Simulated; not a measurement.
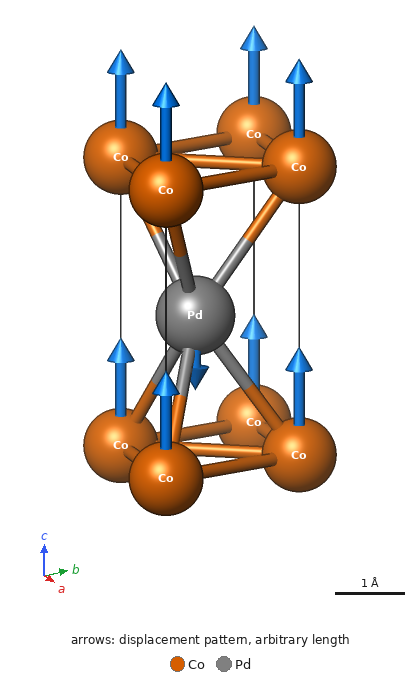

Normal modes of a crystal of CoPd (a generated structure), space group P-6m2 (No. 187), at the zone centre. The optical levels lie at 131 (×2), 246 cm⁻¹. One mode is drawn. The blue arrows are the displacements of the atoms (eigenvector over the root of the mass), of arbitrary overall length and sign. A ball-and-stick model of the cell of the calculation, seen slightly off an axis.

Computed with DFT PBE, scalar-relativistic, plane waves, PAW. (plane-wave cutoff 420 eV; k-point mesh 24 × 24 × 14; occupations gaussian; smearing width 0.2 eV; collinear spin)

The frequencies depend somewhat on the k-mesh and the smearing.

### Which of these frequencies is the drawn mode's?

The level at 246 cm⁻¹. This is the A₂″ mode, the highest optical level, infrared-active by symmetry. The Co sublattice moves against the Pd sublattice, along c; the kinetic energy is shared as Co 64 %, Pd 36 %. The crystal is a metal, so free carriers screen the infrared response.

Time and hardware: the PBE phonon run behind this took 39 min on one thread of Intel Xeon at 2.5 GHz (Skylake/Cascade Lake), with a peak memory of 2.4 GiB. The host was shared, so the time is rough. The program was a development build.
